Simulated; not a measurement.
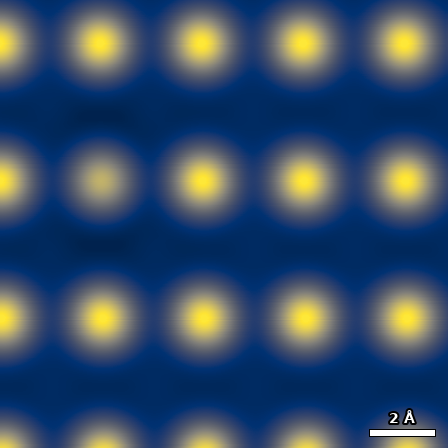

HAADF-like image of LiIn (P4/mmm, No. 123) along [100]. Simulation: incoherent imaging, intensity Z^1.7 per atom, probe width 1.30 Å, thin sample. The probe carries 25 % of its weight in a tail 2.5 times as wide. The display is stretched by a gamma of 0.65; percentages refer to the linear signal. A slight drift was added.

The sample is 3 repeats (9.5 Å) thick. One point defect was put into the perfect crystal, without relaxing the atoms around it. Brightness is counted from the darkest point of the image. Host structure: coordinates from a relaxation (final pressure about -2.4 GPa) with DFT, PAW plane waves, r2scan; the starting structure was generated, so it need not be a known form of this composition.

> Where is the defect (in Å from the left and the top edge), and what does its contrast suggest?

At about 3 Å from the left and 6 Å from the top. The column is dimmer, which points to a vacancy or a lighter atom. The column holds 3 atoms (In) through the sample, and one In atom is missing, so its peak drops to about 65 % of that of its equals.

The run behind this (4 atoms in its input) took 25 s of wall time on 2 threads of Arm Neoverse V2. Launch command: `dft run input.yaml --threads 2 --pin off --max-ram 3584MiB --backend cpu --events-out ev --progress --plain --runs-dir out`. The host was shared, and the program was a development build.
